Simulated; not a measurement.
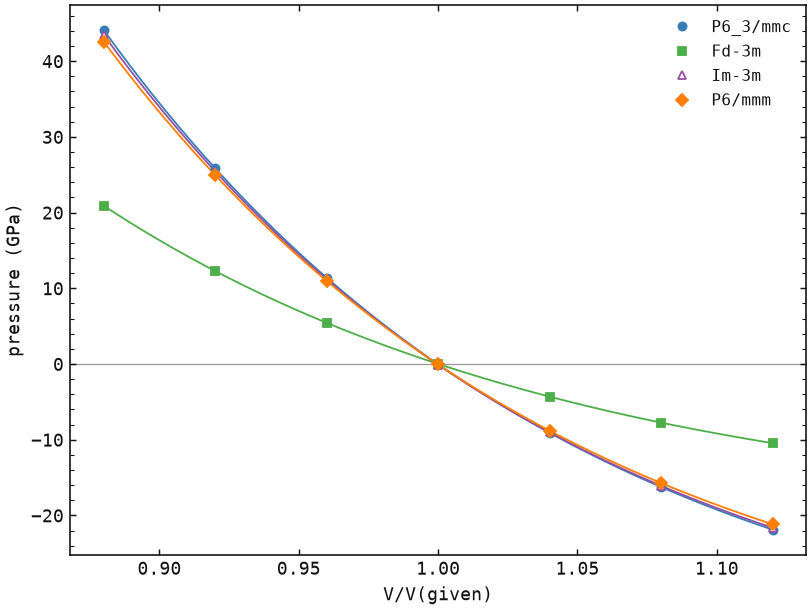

Plotted: pressure against V/V(given), with one curve for each structure, for Ni.

Computed with an electronic-structure code: plane-wave DFT, scalar-relativistic PAW made under PBE with cores redone for the functional, no dispersion; the given relaxed cell is scaled uniformly, energy at zero smearing counts from the unscaled cell, pressure at the given Fermi-Dirac smearing is positive in compression. Level: LDA, no spin polarisation.

```json
{"setting": "wave cutoff", "value": "420 eV"}
{"setting": "smearing width", "value": "0.1 eV"}
```

Settings that differ: P6_3/mmc: k mesh 17×17×9; Fd-3m: k mesh 12×12×12; Im-3m: k mesh 18×18×18; P6/mmm: k mesh 11×11×15; V(given) differs: P6_3/mmc 10.04 Å³/atom, Fd-3m 15.04 Å³/atom, Im-3m 10.07 Å³/atom, P6/mmm 10.19 Å³/atom.

Give the values behind the plot as a table.

P6_3/mmc:
| V/V(given) | pressure (GPa) |
| --- | --- |
| 0.88 | 44.11 |
| 0.92 | 25.85 |
| 0.96 | 11.40 |
| 1.00 | −0.04 |
| 1.04 | −9.09 |
| 1.08 | −16.25 |
| 1.12 | −21.88 |

Fd-3m:
| V/V(given) | pressure (GPa) |
| --- | --- |
| 0.88 | 20.91 |
| 0.92 | 12.28 |
| 0.96 | 5.44 |
| 1.00 | 0.01 |
| 1.04 | −4.31 |
| 1.08 | −7.74 |
| 1.12 | −10.45 |

Im-3m:
| V/V(given) | pressure (GPa) |
| --- | --- |
| 0.88 | 43.46 |
| 0.92 | 25.45 |
| 0.96 | 11.19 |
| 1.00 | −0.10 |
| 1.04 | −9.03 |
| 1.08 | −16.08 |
| 1.12 | −21.63 |

P6/mmm:
| V/V(given) | pressure (GPa) |
| --- | --- |
| 0.88 | 42.58 |
| 0.92 | 24.95 |
| 0.96 | 10.99 |
| 1.00 | −0.06 |
| 1.04 | −8.81 |
| 1.08 | −15.72 |
| 1.12 | −21.16 |

Keep in mind: held non-magnetic: a magnetic state may lie lower.

Time and hardware: 28 timed runs behind this needed 0.73 to 5.2 s of wall time each (median 1.4 s), on 2 threads of various Arm Neoverse and Intel Xeon processors. The hosts were shared, and the program was a development build.
